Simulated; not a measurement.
**AlP: density, localisation and related maps**

Input file:

```
crystal:
  lattice:
    - [3.5985837493, 0.0, 0.0]
    - [-1.7992918746, 3.1164649445, 0.0]
    - [0.0, 0.0, 5.701231149]
  atoms:
    - { symbol: Al, position: [0.0, 0.0, 0.0] }
    - { symbol: Al, position: [0.0, 0.0, 0.5] }
    - { symbol: P, position: [0.3333333333, 0.6666666667, 0.25] }
    - { symbol: P, position: [0.6666666667, 0.3333333333, 0.75] }
kpoints:
  mp_grid: { grid: [6, 6, 4] }
hamiltonian:
  xc: hse06
scf:
  occupations: { method: fermi_dirac, width: 0.02 }
  n_extra_bands: 5
output:
  forces: true
  stress: true
  eigenvalues: true
  write_density: true
  write_potential: true
  elf: true
  volumetric_format: npy
```

Command:

```sh
dft run input.yaml --threads 2 --pin off --max-ram 2211MiB --backend cpu --events-out ev --progress --plain --runs-dir out
```

Below, planes, directions and counts refer to the conventional cell (a = 3.60 Å, b = 3.60 Å, c = 5.70 Å, α = 90.00°, β = 90.00°, γ = 120.00°).

Space group P6₃/mmc; started from the NiAs prototype, which need not be the ambient phase.

Computed with an electronic-structure code, DFT, HSE06, plane waves, PAW.

Core electrons are frozen (PAW), and the valence fields are smoothed inside the atomic spheres.

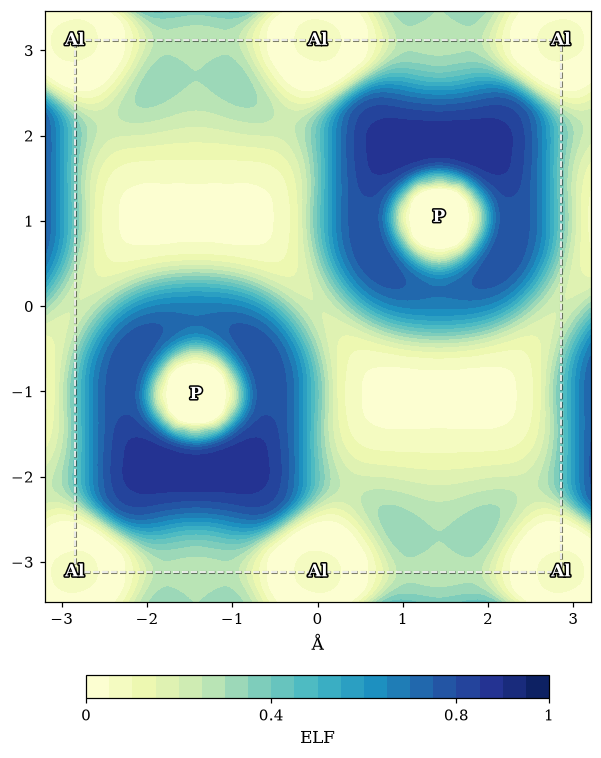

Figure 1. Electron localisation function on the (110) plane of the conventional cell.

What does the map show?

Answer. The plane passes through Al and P nuclei. Al–P (2.52 Å): the ELF peaks at about 0.90 between the atoms.

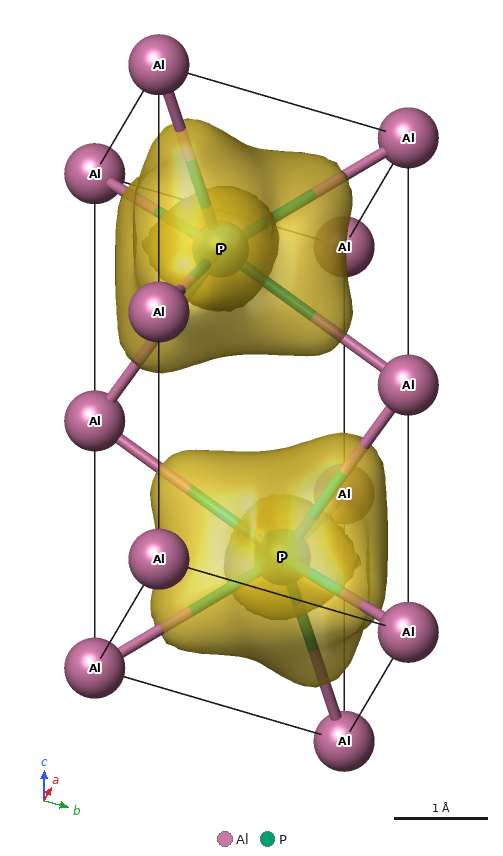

Figure 2. Isosurface of the ELF at 0.7 (yellow), seen at an oblique angle. Only the valence region is drawn (cores and ρ < 0.01 e/Å³ removed). Sticks mark near contacts.

Identify the bonds, lone pairs and shells in this picture.

Answer. At this value the surface marks out two regions on P in which the atom's valence shell and bonds are merged, counted in one cell of 4 atoms. Any copies at cell faces, edges or corners count once.

The HSE06 single point behind this (4 atoms in its input) took 32 s of wall time on 2 threads (processor not recorded). The program was a development build.
